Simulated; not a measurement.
The calculation's input:

```
crystal:
  lattice:
    - [3.1823870403, 0.0, 0.0]
    - [0.0, 3.1823870403, 0.0]
    - [0.0, 0.0, 3.1823870403]
  atoms:
    - { symbol: "Y", position: [0.0, 0.0, 0.0] }
hamiltonian:
  xc: pbe
  pseudopotentials:
    kind: paw
    paw:
      "Y": "pseudopotentials/Y.paw"
basis:
  ecutwfc: 420
  fft_grid_basis: typed
kpoints:
  mp_grid: { grid: [11, 11, 11], shift: [0, 0, 0] }
magnetization:
  spin_polarized: false
scf:
  occupations: { method: fermi_dirac, width: 0.1 }
  lower_state_search: "off"
output:
  stress: true
  write_density: true
  write_potential: true
  elf: true
  volumetric_format: npy
```

Run with:

```sh
dft run input.yaml --threads 1 --pin off --max-ram 3584MiB --backend cpu --events-out ev --progress --plain --runs-dir out
```

Below, planes, directions and counts refer to the conventional cell (a = 3.18 Å, b = 3.18 Å, c = 3.18 Å, α = 90.00°, β = 90.00°, γ = 90.00°).

Space group Pm-3m; set up as Y, simple cubic; a generated structure, not necessarily the stable one; changed on purpose from its base cell (volume × 0.92); computed pressure about 2 GPa in this cell; computed without spin polarisation.

Computed with DFT, PBE, plane waves (420 eV) with PAW, scalar-relativistic.

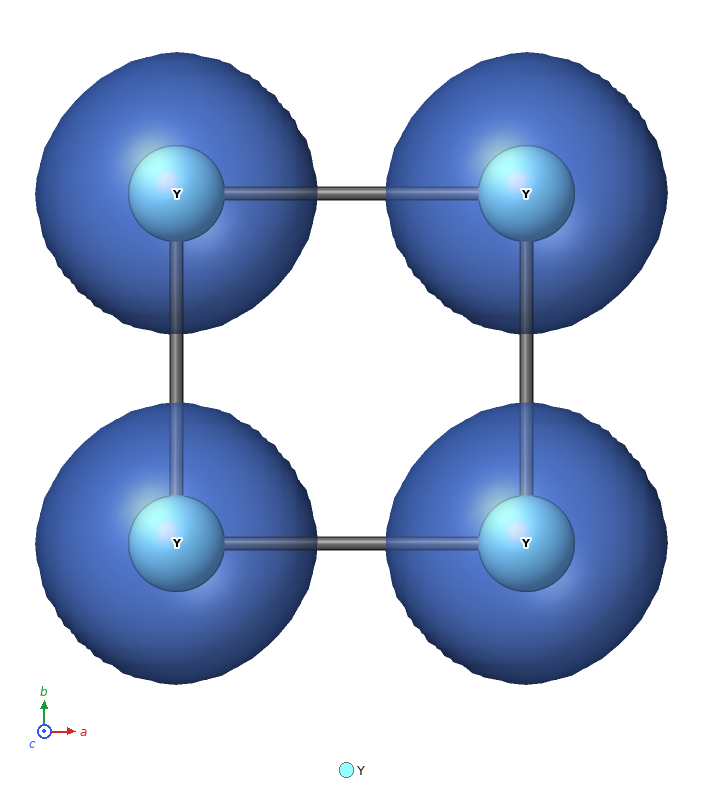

Y. Isosurface of the valence pseudo-density at 0.2 e/Å³ (blue), seen along the c axis. Sticks mark near contacts.

How is the density connected at this value?

Answer. At this value the density breaks into separate islands; it holds about 75 % of the electrons treated as valence (semicore included). It bridges none of the near contacts. It is pinched off along the shortest Y–Y (3.18 Å) contacts. On the grid the lowest density along these lines, outside the cores, is 0.13 e/Å³ (Y–Y, 3.18 Å).

Run time: the PBE equation of state behind this took 3.1 s of wall time on one thread of Intel Xeon Platinum 8259CL (Skylake/Cascade Lake). The host was shared, and the program was a development build.
